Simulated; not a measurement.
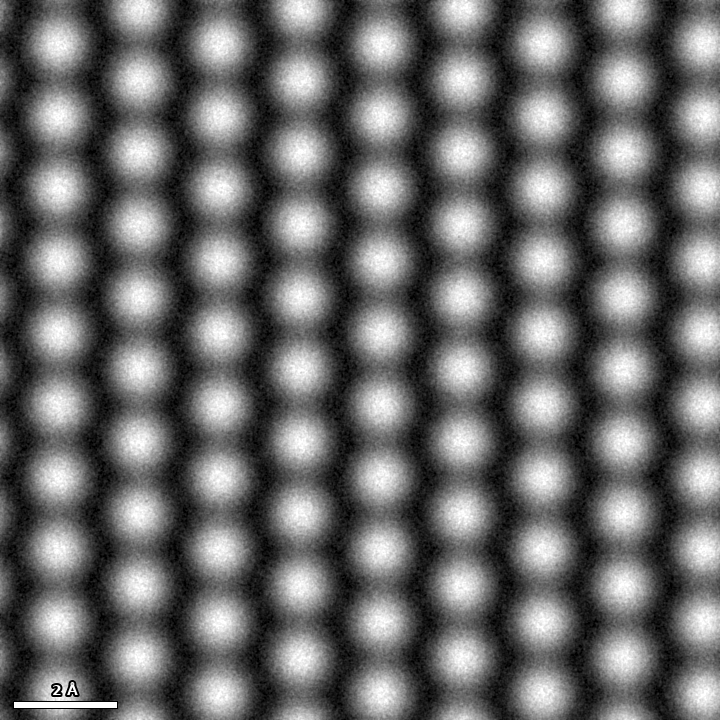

HAADF-like image of Ti. Simulation: incoherent imaging, intensity Z^1.6 per atom, probe width 0.97 Å, thin sample. The display is stretched by a gamma of 0.8; percentages refer to the linear signal. Shot noise was added.

### Measure the repeat of the pattern.

The pattern repeats on a centred rectangular net of 1.4 × 3.1 Å.

### What is the plane group of the image?

c2mm: perpendicular mirror lines on a centred net, with further twofold points between them.

### How many columns does the smallest repeating cell hold, and how many levels of brightness?

1 column in the primitive cell of 2.2 Å², all of one brightness.

The crystal is Ti (Im-3m, No. 229) seen along [210]. Structure used: the end point of a relaxation (final pressure about 14 GPa) with DFT, PAW plane waves, pbe; the starting structure was generated, so it need not be a known form of this composition.

The run behind this (2 atoms in its input) took 11 s of wall time on 2 threads of Arm Neoverse N1, with a peak memory of 0.41 GiB. The host was shared, and the program was a development build.
